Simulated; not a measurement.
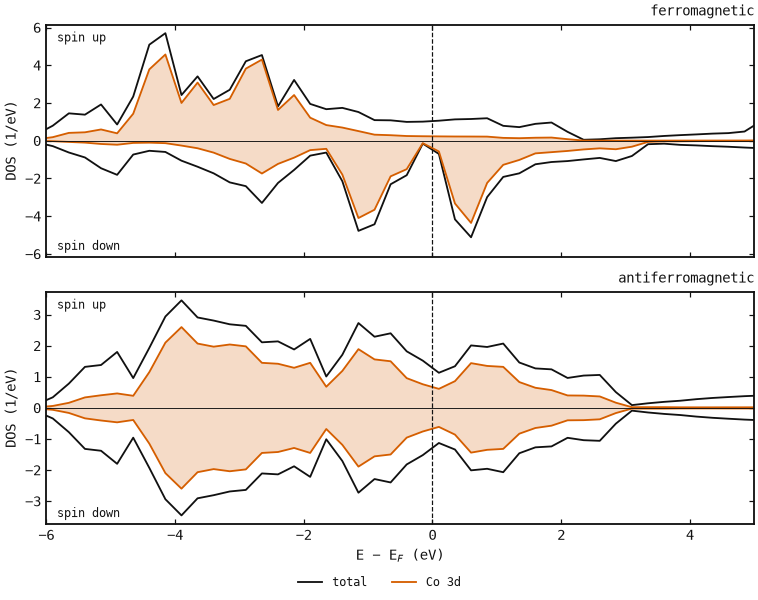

Spin-resolved densities of states of CoP, space group Fm-3m, 4 atoms in the cell, a structure borrowed from another compound, in two magnetic states on the same cell (spin down negative; each from its own Fermi level). Level of theory: DFT with r2SCAN, PAW plane waves, spin-polarised, 6×6×6 k mesh, 500 eV cutoff, Fermi-Dirac smearing of 0.1 eV.

Q: How does the magnetic order change the electronic structure?

A: Ferromagnetic: net moment 3.8 μB, local moments 4.2 μB in all, metal; antiferromagnetic: net moment 0.0 μB, local moments 4.4 μB in all, metal.

Q: Which of these states is lowest in energy?

A: The ferromagnetic one; the antiferromagnetic state lies 13 meV an atom higher. Other orders weren't compared here.

The structure was built from a prototype or by substitution, so it need not be a known phase.

Cost: of two timed runs behind this (inputs of 4 atoms), the shorter took 3.7 min of wall time and the longer 5.1 min, on one thread (processor not recorded). The program was a development build.
